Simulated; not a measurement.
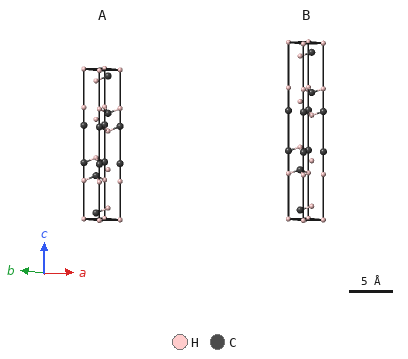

Two geometries of a crystal of H₃C₂ (built on the tetradymite_166 type), drawn at one scale. One is the start of a relaxation, the other its converged end. The picture is a ball-and-stick view of the conventional cell (3 times the calculation's cell), seen from a free direction. Lengths and directions refer to the drawn axes.

These are results of an electronic-structure code, DFT PBE, scalar-relativistic, plane waves, PAW, not measurements. Set-up: plane-wave cutoff 420 eV; k-point mesh 18 × 18 × 18; occupations gaussian; smearing width 0.1 eV; no spin polarisation; cell and atoms relaxed; force threshold 0.01 eV/Å; at most 80 steps.

### Which geometry has the lower energy?

Structure A is the relaxed one. Case: tetradymite type (R-3m, No. 166). The largest moves relative to the cell, 0.19 Å, are those of C atoms. By element the largest moves are C 0.19 Å, H 0.02 Å. The drawn cell changes as follows: a = b 2.431 → 2.519 Å (+3.6 %), c 20.816 → 17.668 Å (−15.1 %); the volume changes by −8.9 %. Some distances before and after: C–C 2.612 → 2.088 Å, C–H 1.482 → 1.576 Å. The space group stays R-3m (No. 166). After 23 accepted moves (32 points after the start) the energy has fallen by 35.4 meV per atom. The largest force component goes from 0.21 to 0.00029 eV/Å. Pressure: −0.41 GPa at the start and 0.01 GPa at the end. The line search rejected the trial steps at points 4, 9, 10, 11, 25 of the run, counted from 0. At 4 points the geometry stayed and the basis and grid were re-selected for the new cell (energy shift of 0.9 meV per atom at most each time). The run took 3.8 min on 1 thread of Intel(R) Xeon(R) 6975P-C (Granite Rapids), with other jobs on the host, peak memory 0.57 GiB.
